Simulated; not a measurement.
```cif
data_structure
_symmetry_space_group_name_H-M 'P 1'
_symmetry_Int_Tables_number 1
_cell_length_a 8.9633
_cell_length_b 8.9633
_cell_length_c 23.8000
_cell_angle_alpha 90.000
_cell_angle_beta 90.000
_cell_angle_gamma 90.000
_cell_volume 1912.09
loop_
_atom_site_label
_atom_site_type_symbol
_atom_site_fract_x
_atom_site_fract_y
_atom_site_fract_z
_atom_site_occupancy
Rb1 Rb 0.00000 0.50000 0.29412 1
Rb2 Rb 0.50000 0.00000 0.29412 1
Rb3 Rb 0.50000 0.50000 0.29412 1
```

A structure generated by program, which may or may not match a known phase; computed without spin polarisation.

Level of theory: DFT PBE, scalar-relativistic, plane waves, PAW.

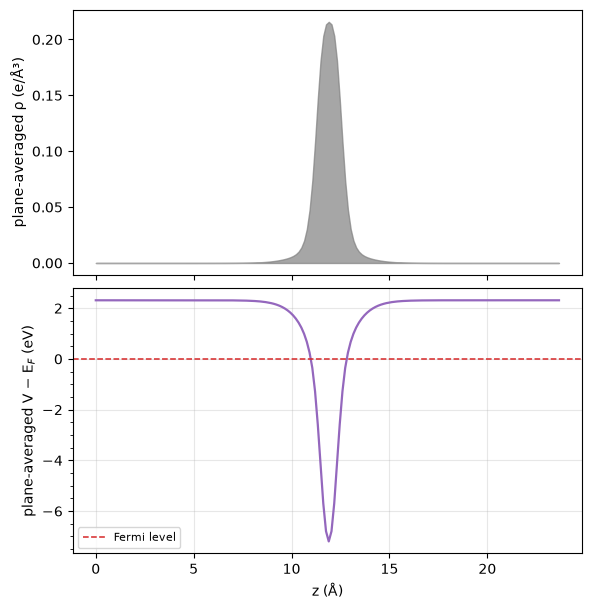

Rb. Plane average of the electrostatic potential energy of an electron and of the valence electron density across the slab.

How far below the vacuum level is the Fermi level?

The potential is flat in the vacuum, 2.3 eV above the Fermi level; this is the work function, the same on both faces.

How thick is the slab, and how wide the vacuum?

The outermost nuclei are 0.0 Å apart, in 1 atomic plane; the rest of the cell's height, 23.8 Å, is vacuum.

Cost: the PBE cell relaxation behind this (3 atoms in its input) needed 1.7 min (wall time) on one thread of Arm Neoverse V2, with a peak memory of 1.1 GiB. Launch command: `dft run input.yaml --threads 1 --pin off --max-ram 2048MiB --backend cpu --events-out ev --progress --plain --runs-dir out`. The host was shared with other jobs. The program was a development build.
